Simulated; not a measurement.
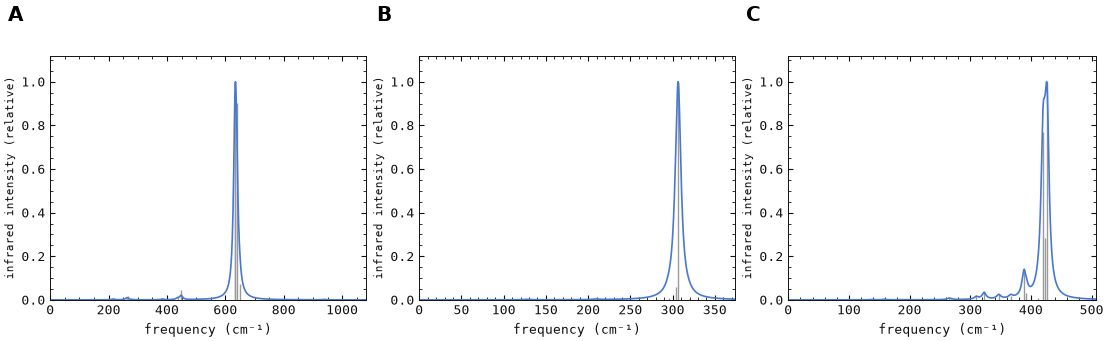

Each panel shows the infrared spectrum of the zone-centre phonons for one of these solids: Al₅GaP₆, P31m (No. 157), 20.9 Å³/atom; Pd₃PtS₈, P-3m1 (No. 164), 23.5 Å³/atom; ZrTi₂O₆, C2 (No. 5), 21.8 Å³/atom.

How it was computed, with an electronic-structure code: infrared-active and silent optical phonons at the zone centre of an insulator with atoms at rest in the given cell, intensity summed over the level, zero macroscopic field, imaginary frequencies are negative; PAW. Level: PBE, no spin polarisation.

Which panel belongs to which solid?

A is ZrTi₂O₆ (strongest line at 634.0, highest clear line at 648.7 cm⁻¹); B is Pd₃PtS₈ (strongest line at 306.6, highest clear line at 306.6 cm⁻¹); C is Al₅GaP₆ (strongest line at 426.7, highest clear line at 426.7 cm⁻¹).

For Al₅GaP₆, limits of the calculation: response not fully shown to be converged on the k mesh.

Cost: 3 timed runs behind this (PBE phonon) needed 3.9 to 7.4 min of wall time each, on 4 threads of Intel Xeon 6975P-C (Granite Rapids) or Intel Xeon Platinum 8488C (Sapphire Rapids). The hosts were shared, so the times are rough. The program was a development build.
